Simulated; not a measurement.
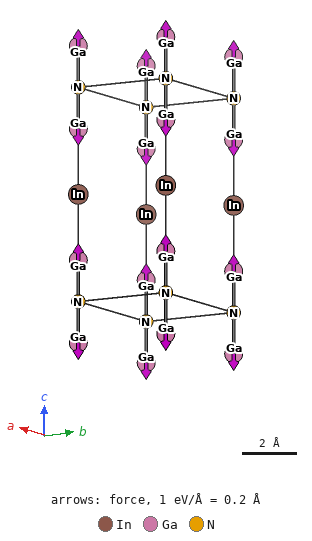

Starting geometry of a crystal of InGa2N (a generated structure, set up in P6/mmm) (coarse preliminary run) with the computed forces as purple arrows. The picture is a ball-and-stick view of the cell of the calculation, seen from a free direction.

Theory: DFT PBE, scalar-relativistic, plane waves, PAW. Set-up: plane-wave cutoff 420 eV; k-point mesh 6 × 6 × 2; occupations gaussian; smearing width 0.1 eV; no spin polarisation; cell and atoms relaxed; force threshold 0.04 eV/Å; at most 70 steps.

Question: Is this structure relaxed? If not, where do the atoms go?

Answer: It isn't relaxed: the largest force vector, on Ga atoms, is 3.45 eV/Å. The atoms end up moving mostly along the starting forces (cosine between the two patterns 1.00). The largest moves relative to the cell, 0.047 Å, are those of Ga atoms. In and N stay in place. The volume changes by +6.5 %, with a = b 3.450 → 3.513 Å (+1.8 %), c 8.507 → 8.744 Å (+2.8 %). Some distances before and after: Ga–N 1.641 → 1.734 Å, Ga–In 2.612 → 2.638 Å. The space group stays P6/mmm (No. 191). After 3 accepted moves (4 points after the start) the energy has fallen by 76.6 meV per atom. The largest force component goes from 3.5 to 0.029 eV/Å. The pressure goes from 7.73 to 0.02 GPa. At 1 point the geometry stayed and the basis and grid were re-selected for the new cell (energy shift of 1.5 meV per atom at most each time). The run took 8.4 s on 1 thread of Intel(R) Xeon(R) 6975P-C (Granite Rapids) (shared host), peak memory 0.41 GiB.
